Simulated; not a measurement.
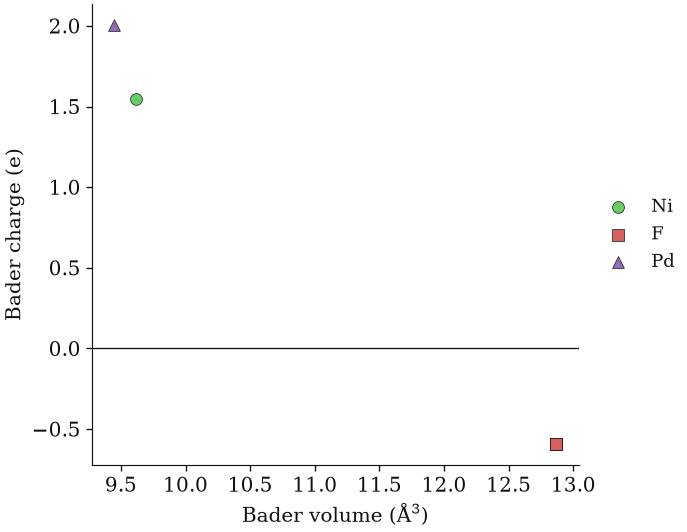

Write a caption with the findings.

Bader charges of the atoms (positive: electrons lost), against the volumes of their basins. System: NiPdF₆, space group R-3 (No. 148), 8 atoms in the cell, a structure borrowed from another compound. Level of theory: DFT with PBE, PAW plane waves, Ueff = 5.7 eV on Ni d; Ueff = 3.49 eV on Pd d, spin-polarised, 5×5×5 k mesh, 420 eV cutoff, Methfessel-Paxton smearing of 0.065 eV.

The Bader charges are Pd +2.00 e, Ni +1.55 e and F −0.59 e. Summed over the cell, Pd gives up most (2.0 e) and F takes most (3.6 e). F has the largest basins, 12.9 Å³ on average, and Pd the smallest, 9.4 Å³.

The structure was built from a prototype or by substitution, so it need not be a known phase. The atoms aren't at rest in this cell (largest force 2.4 eV/Å), so the relaxed material can differ. The cell is at 14 GPa in this functional.

Timing: the run behind this (8 atoms in its input) took 1.9 min (wall time) on one thread (processor not recorded). The program was a development build.
